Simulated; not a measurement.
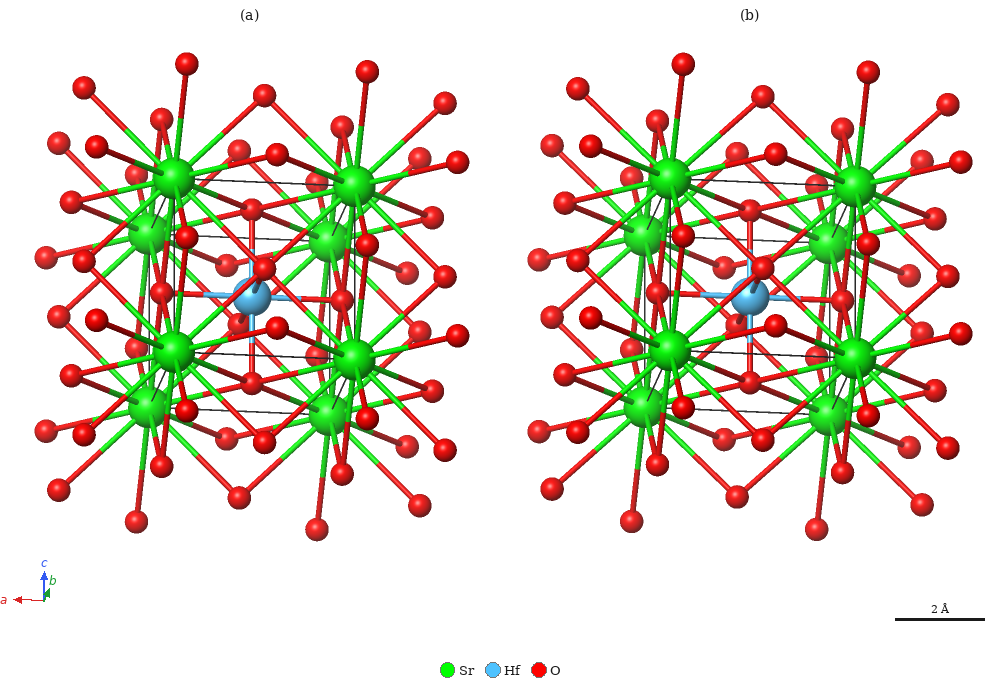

Left: solid SrHfO3 (built on the cubic perovskite type) at its r2SCAN-relaxed geometry. Right: the same structure after one change, at the same scale. Style: ball-and-stick. Shown: the cell of the calculation, from a free direction.

Level of theory: DFT, HSE06, plane waves, PAW. Set-up: plane-wave cutoff 420 eV; k-point mesh 4 × 4 × 4; occupations fixed; no spin polarisation.

**What was changed?**

The cell is strained by −1.0 % along c and +2.5 % across it (volume +4.0 %). The atoms and the free axis were relaxed with r2SCAN under that strain, and this is a single point on that geometry.

**How do the computed properties respond?**

Near-neighbour distances before and after: O–Sr 2.912 → 2.934 to 2.985 Å, Hf–O 2.059 → 2.039 to 2.111 Å. The space group (tolerance 0.01 Å) goes from Pm-3m (No. 221) to P4/mmm (No. 123). Energy change: +20.0 meV per atom. Pressure: 0.2 GPa before, −5.8 GPa after. The principal stresses (compression positive) are 0.1 GPa along c and −8.8 GPa across it. All forces vanish by symmetry. The band gap: 5.36 eV before, 5.15 eV after.

Timing: of two timed runs behind this (HSE06 single point; inputs of 5 atoms), the shorter took 61 s of wall time and the longer 74 s, on 2 threads (processor not recorded). The program was a development build.
